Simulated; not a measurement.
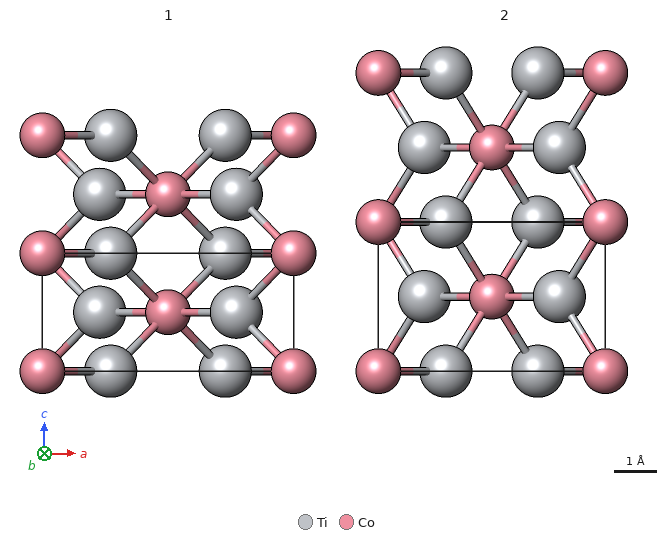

Two geometries of crystalline Ti2Co (built on the rutile_136 type), drawn at one scale. One is the start of a relaxation, the other its converged end. The picture is a ball-and-stick view of the cell of the calculation, repeated 1 × 1 × 2 with one cell outlined, seen along the b axis.

Theory: DFT PBE, scalar-relativistic, plane waves, PAW. Set-up: plane-wave cutoff 420 eV; k-point mesh 8 × 8 × 10; occupations gaussian; smearing width 0.1 eV; no spin polarisation; cell and atoms relaxed; force threshold 0.01 eV/Å; at most 80 steps.

Q: Which one is relaxed?

A: Structure 1 is the relaxed one. Case: rutile type (P4_2/mnm, No. 136). The largest moves relative to the cell, 0.22 Å, are those of Ti atoms. Co stays in place. Cell: a = b 5.435 → 6.016 Å (+10.7 %), c 3.571 → 2.824 Å (−20.9 %). Volume −3.1 %. Among the contacts that change: Ti–Ti 3.116 → 3.879 Å, Ti–Ti 3.571 → 2.824 Å, Co–Ti 2.370 → 2.399 Å, Co–Ti 2.285 → 2.314 Å. Among the angles between lasting bonds that change: Ti–Co–Ti 82.2° → 107.9°, Co–Ti–Co 97.8° → 72.1°, Ti–Co–Ti 97.8° → 72.1°. The space group stays P4_2/mnm (No. 136). The energy falls by 0.180 eV per cell of the calculation in 13 accepted moves (15 points after the start). The largest force component goes from 0.0076 to 0.00021 eV/Å. Pressure: −0.07 GPa at the start and 0.01 GPa at the end. The SCF was repeated twice at an unchanged geometry on a basis and grid sized afresh for the cell, which shifted the energy by 29.1 meV per cell of the calculation at most.

Run time: the PBE cell relaxation behind this (6 atoms in its input) took 10 min of wall time on one thread of Arm Neoverse V1, with a peak memory of 0.62 GiB. Launch command: `dft run input.yaml --threads 1 --pin off --max-ram 2560MiB --backend cpu --events-out ev --progress --plain --runs-dir out`. The host was shared with other jobs. The program was a development build.
